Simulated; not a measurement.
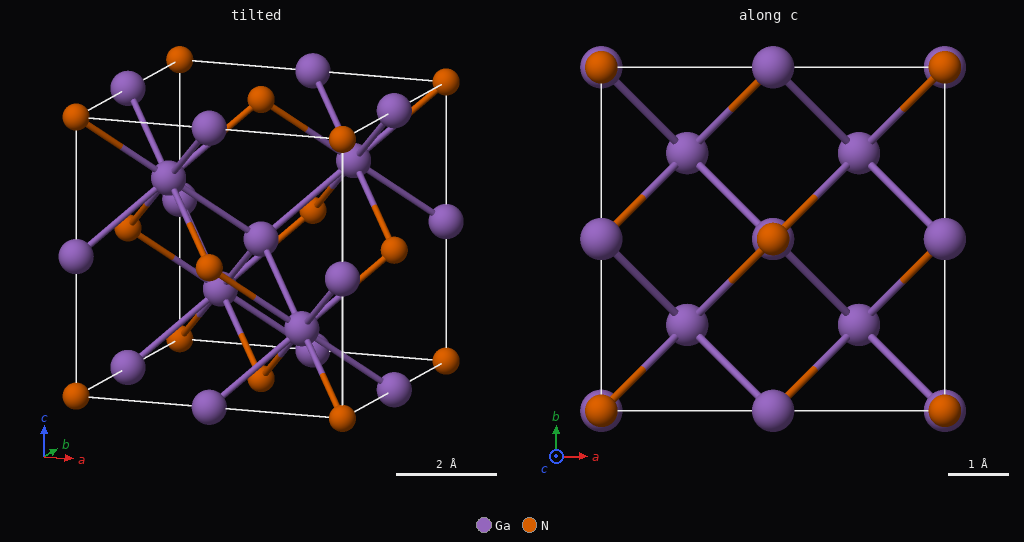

We look at a ball-and-stick model of the crystal slightly off an axis and along the c axis. The lines enclose the conventional unit cell; boundary atoms appear with their images. Cell: a = 5.76 Å, b = 5.76 Å, c = 5.76 Å, α = 90.00°, β = 90.00°, γ = 90.00°.

Its origin is a random cell made by a generator, so it need not be a real form of the compound. Earlier steps of the study may have refined or changed the cell and positions. An electronic-structure calculation with the program was run on it.

Q: What structure is drawn here?

A: The solid is Ga₂N. It is face-centred cubic, space group F-43m (No. 216). One cell contains 8 Ga, 4 N, 12 atoms in all. Coordination numbers (contacts within bonding distance): Ga 4 to 8 (mean 6.0) and N 4.

Level of theory: DFT PBE, scalar-relativistic, plane waves, PAW. Settings were wavefunction cutoff 420 eV, k-points about 0.13 Å⁻¹ apart, Gaussian smearing of 0.1 eV, no spin polarisation.

Q: What is the electronic character?

A: No gap: in this calculation bands cross the Fermi level.

Q: Give the Bader charge of each element.

A: Ga +0.36 to +0.61 e; N -0.97 e.

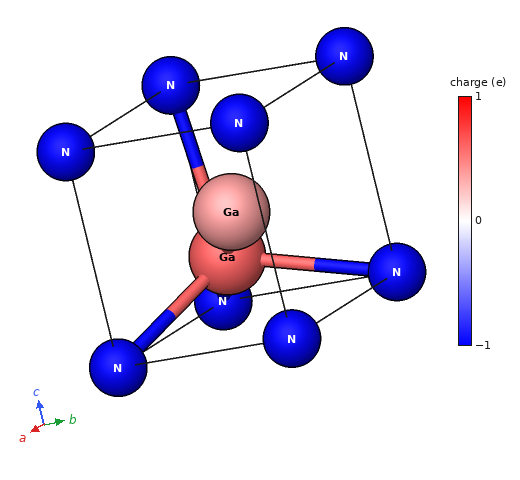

The atoms coloured by those charges. The run's cell of 3 atoms is drawn, so axes and origin can differ from the first picture.

Q: Does the calculation find this structure at rest?

A: Yes. All forces vanish to within 0.01 eV/Å. The pressure is 0.0 GPa, close to zero.

Time and hardware: the PBE single point behind this (3 atoms in its input) needed 46 s of wall time on one thread of Arm Neoverse V1, with a peak memory of 0.4 GiB. Launch command: `dft run input.yaml --threads 1 --pin off --max-ram 2560MiB --backend cpu --events-out ev --progress --plain --runs-dir out`. The host was shared, and the program was a development build.
